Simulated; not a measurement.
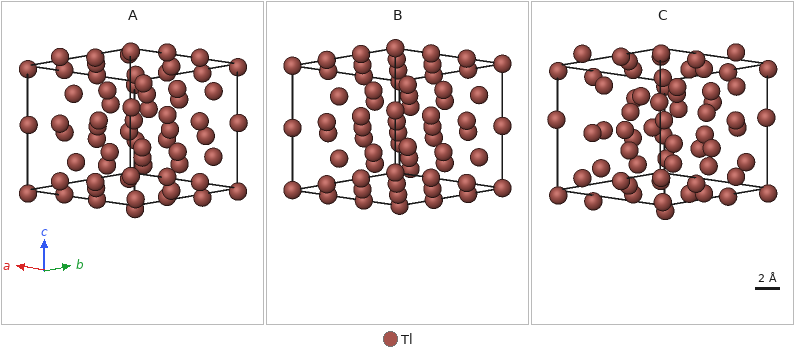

First-principles dynamics of a 36-atom cell of Tl, 600 fs long. The cell was cut from the hcp crystal. 3 frames in shuffled order; frame B is the first. A spheres-only model of the simulation cell, seen from a free direction. Atoms are followed out of the cell.

The calculation used DFT PBEsol, scalar-relativistic, plane waves, PAW. Set-up: plane-wave cutoff 420 eV; k-point mesh 1 × 1 × 1; Fermi-Dirac smearing 0.1 eV; low-accuracy preset; Langevin thermostat (NVT); set temperature 900 K; time step 3 fs; friction 0.02 per fs.

> Put the frames in order of time.

B, A, C, at 0 fs, 180 fs, 600 fs; the root-mean-square distance from the start grows as 0.00, 0.35, 0.70 Å. In the second half of the run the atoms are, in the root-mean-square, this far from where they began (common drift taken out): Tl 0.60 Å. The potential energy sinks well below that of the force-free first frame, so the starting arrangement isn't stable at these settings: the atoms shift into a lower-energy one. With so coarse a k-point mesh for this cell that can be an artefact of the sampling.

Limits of the set-up: the k-point mesh may be coarse for a cell with partly filled bands; the program's low-accuracy preset was used.

Run time: the PBEsol dynamics run behind this (36 atoms in its input) took 13 min of wall time on 4 threads of Intel Xeon Platinum 8259CL (Skylake/Cascade Lake), with a peak memory of 1.3 GiB. The command was `dft run input.yaml --threads 4 --pin off --max-ram 10240MiB --backend cpu --events-out ev --progress --plain --runs-dir out`. The host was shared, and the program was a development build.
